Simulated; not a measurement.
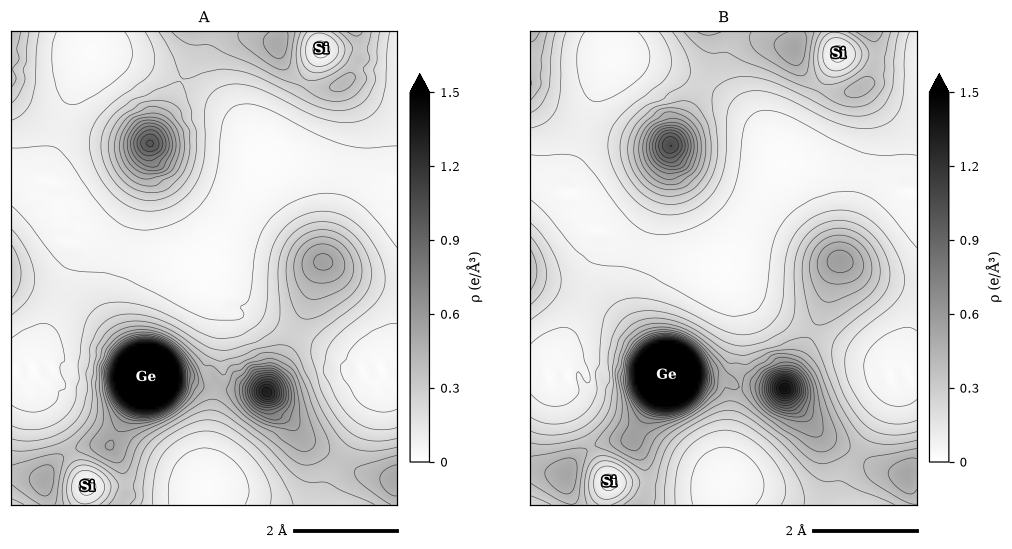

Si4Ge3. The valence charge density (pseudo) of two cells that differ in size, on the (11̄0) plane of each (indices in the axes of the calculation cell), at one length scale and on one colour scale; one has 20.4 and the other 21.7 Å³ an atom.

All numbers below come from DFT PBE, scalar-relativistic, plane waves, PAW.

The density is the valence pseudo-density of a PAW calculation; it isn't the true density close to the nuclei.

The larger cell:

```
Si Ge
1.0
     5.22024    3.01391    3.22449
    -5.22024    3.01391    3.22449
     0.00000   -6.02782    3.22449
Si Ge
8 6
Direct
  0.15358 0.01881 0.44062
  0.84642 0.98119 0.55938
  0.44062 0.15358 0.01881
  0.55938 0.84642 0.98119
  0.01881 0.44062 0.15358
  0.98119 0.55938 0.84642
  0.87673 0.87673 0.87673
  0.12327 0.12327 0.12327
  0.73813 0.30271 0.59507
  0.26187 0.69729 0.40493
  0.40493 0.26187 0.69729
  0.59507 0.73813 0.30271
  0.69729 0.40493 0.26187
  0.30271 0.59507 0.73813
```

The smaller cell: a = 6.696 Å, b = 6.696 Å, c = 6.696 Å, α = 99.57°, β = 99.57°, γ = 99.57°.

**Which panel shows the smaller cell, and what does the compression change?**

Panel B is the smaller cell, by 6 % in volume. From the larger cell to the smaller, the shortest Si–Ge contact goes from 2.42 to 2.37 Å, and the density at its midpoint from 0.52 to 0.56 e/Å³; the pressure goes from 0.0 to 5 GPa; the Kohn–Sham gap goes from 0.71 eV to 0.62 eV.

Wall time of the runs with 14 atoms in the input: PBE fixed-volume relaxation, 2.7 min; PBE cell relaxation, 4.3 min. They ran on one thread of Intel Xeon Platinum 8259CL (Skylake/Cascade Lake). Launch command: `dft run input.yaml --threads 1 --pin off --max-ram 2560MiB --backend cpu --events-out ev --progress --plain --runs-dir out`. Each time covers all that its run computed. The hosts were shared with other jobs. The program was a development build.
